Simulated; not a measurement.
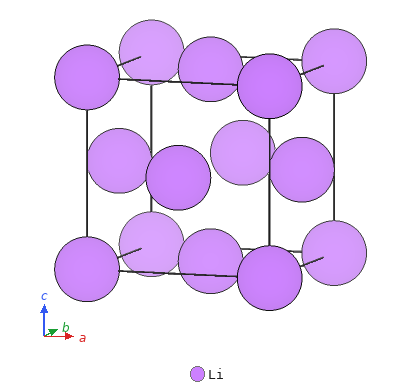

We look at a spheres-only model of the crystal slightly off an axis. Lines trace the edges of the conventional unit cell.

Li, face-centred cubic (Cu type), space group Fm-3m (No. 225), a = 4.322 Å, b = 4.322 Å, c = 4.322 Å, α = 90.00°, β = 90.00°, γ = 90.00°. Provenance: a structure type filled with this element by a generator (whether the element takes this form wasn't checked). Earlier steps of the study may have refined or changed the cell and positions. It was the input of a calculation with the program.

This one geometry was computed with an electronic-structure code (DFT, plane waves, PAW) at three levels of theory: LDA, r2SCAN and PBE.

How does the band gap change with the level of theory?

All levels give a metal.

Collect the results in a table.

| level | cutoff (eV) | k-mesh of the run's cell | gap (eV) | pressure (GPa) |
| --- | --- | --- | --- | --- |
| LDA | 420 | 22×22×22 | metal | -0.9 |
| r2SCAN | 500 | 22×22×22 | metal | 0.5 |
| PBE | 420 | 22×22×22 | metal | 0.0 |

Gaps are taken on the k-mesh, the band path or extra points of each run.

Wall time of the runs: LDA single point, 62 s; PBE single point, 63 s; r2SCAN single point, 2.7 min. They ran on one thread of Arm Neoverse V1. This isn't a like-for-like benchmark. The hosts were shared, so the times are rough. The program was a development build.
